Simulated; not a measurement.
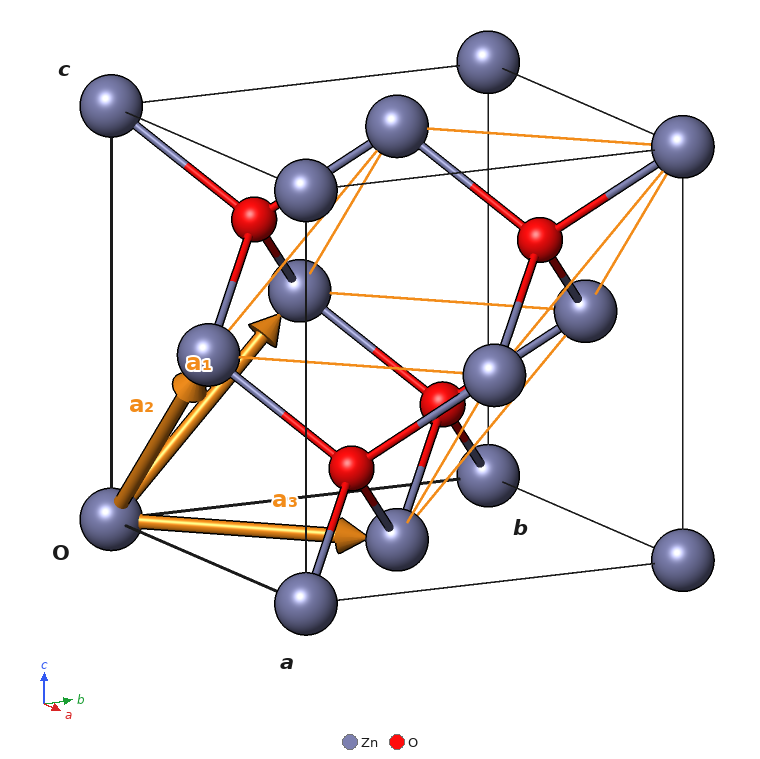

For ZnO, coordinates from a relaxation with DFT, PBE, PAW with the program's default frozen-core files, scalar-relativistic; the starting structure was generated, so it need not be a known form of this composition: the conventional cell (thin) and a primitive cell (coloured, vectors a₁, a₂, a₃). Symmetry computed with spglib at a tolerance of 0.002 Å; standard conventional cell.

a = 4.618 Å, b = 4.618 Å, c = 4.618 Å, α = 90.00°, β = 90.00°, γ = 90.00°.

Question: What is the centring, and how are the primitive vectors built?

Answer: F, face-centred cubic, with lattice points at (0, 0, 0), (1/2, 1/2, 0), (1/2, 0, 1/2), (0, 1/2, 1/2). a₁ = 1/2 b + 1/2 c; a₂ = 1/2 a + 1/2 c; a₃ = 1/2 a + 1/2 b.

Question: Give the primitive cell's size and content.

Answer: Edges 3.265, 3.265, 3.265 Å; angles 60.00°, 60.00°, 60.00°; volume 24.62 Å³, 1/4 of the conventional cell; 2 of its 8 atoms.

Timing: the run behind this (2 atoms in its input) took 22 s (wall time) on one thread (processor not recorded). The program was a development build.
